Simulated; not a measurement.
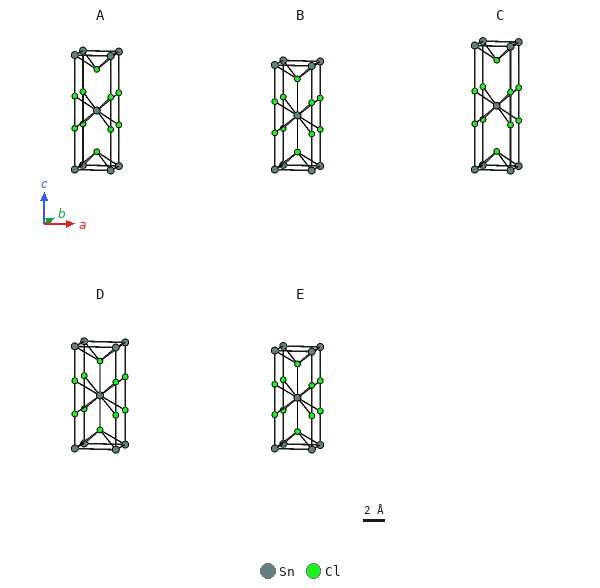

5 geometries from one relaxation of a crystal of SnCl₂ (built on the CrSi2-139 type type), in shuffled order. Style: ball-and-stick. Shown: the conventional cell (2 times the calculation's cell), slightly off an axis. Lengths and directions refer to the drawn axes.

The calculation used DFT, PBEsol, plane waves, PAW. (plane-wave cutoff 420 eV; k-point mesh 8 × 8 × 8; occupations fermi dirac; smearing width 0.03 eV; no spin polarisation; cell and atoms relaxed; force threshold 0.01 eV/Å; at most 120 steps)

> Order the frames from highest to lowest energy.

D, E, B, A, C. They are steps 0, 2, 4, 6, 15, at +0.626 eV per cell of the calculation, +0.126 eV per cell of the calculation, +67.9 meV per cell of the calculation, +14.3 meV per cell of the calculation relative to the last. Over 12 accepted moves (15 points after the start) the energy falls by 0.626 eV per cell of the calculation. The largest force component goes from 0.59 to 0.00011 eV/Å. The pressure goes from −7.19 to 0.00 GPa. The line search rejected the trial step at point 9 of the run, counted from 0. The SCF was repeated twice at an unchanged geometry on a basis and grid sized afresh for the cell, which shifted the energy by 3.0 meV per cell of the calculation at most. The largest moves relative to the cell, 0.37 Å, are those of Cl atoms. Sn stays in place. The drawn cell changes as follows: a = b 4.083 → 3.553 Å (−13.0 %), c 9.982 → 12.113 Å (+21.3 %); the volume changes by −8.1 %. Among the contacts that change: Cl–Sn 3.368 → 4.457 Å, Cl–Sn 3.312 → 2.979 Å. The space group stays I4/mmm (No. 139). Cost: 32 s on 2 threads of Arm Neoverse V2, with other jobs on the host, peak memory 0.45 GiB.
